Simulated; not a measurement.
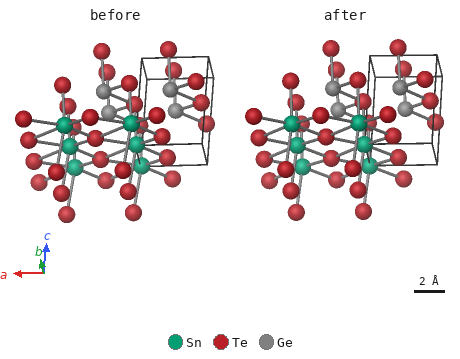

The structure of a crystal of SnGeTe$_{2}$ (built on the rhombohedral host type) before (left) and after (right) a relaxation, at one scale.

A ball-and-stick model of the cell of the calculation, repeated 2 × 2 × 1 with one cell outlined, seen from a free direction.

The calculation used DFT, PBE, plane waves, PAW. Settings: plane-wave cutoff 420 eV; k-point mesh 6 × 6 × 4; occupations fermi dirac; smearing width 0.02 eV; no spin polarisation; cell and atoms relaxed; force threshold 0.005 eV/Å.

What changed between the two?

Answer. The energy falls by 33.7 meV per atom in 5 accepted moves (6 points after the start). The largest force component goes from 0.77 to 0.0027 eV/Å. The pressure goes from 2.32 to 0.00 GPa. The SCF was repeated once at an unchanged geometry on a basis and grid sized afresh for the cell, which shifted the energy by 0.2 meV per atom at most. The atom that moves furthest relative to the cell is the Sn atom (0.14 Å along [2 0 −1]). Largest moves by element: Sn 0.14 Å, Te 0.10 Å, Ge 0.06 Å. The volume changes by +3.8 %, with a 4.517 → 4.545 Å (+0.6 %), b 4.298 → 4.363 Å (+1.5 %), c 6.235 → 6.322 Å (+1.4 %), β 93.9° → 92.2°. Some distances before and after: Sn–Te 2.886 → 3.074 Å, Sn–Te 3.384 → 3.253 Å, Ge–Te 2.886 → 2.864 Å. Among the angles between lasting bonds that change: Te–Sn–Te 78.8° → 84.2°, Sn–Te–Sn 78.8° → 84.2°, Sn–Te–Sn 96.3° → 90.9°. The space group stays Pm (No. 6).

Run time: the PBE relaxation behind this (4 atoms in its input) took 55 s of wall time on 2 threads of AMD EPYC 7R13 (Zen 3), with a peak memory of 0.55 GiB. Launch command: `dft run input.yaml --threads 2 --pin off --max-ram 29491MiB --backend cpu --events-out ev --progress --plain --runs-dir out`. The machine was shared with other jobs. The program was a development build.
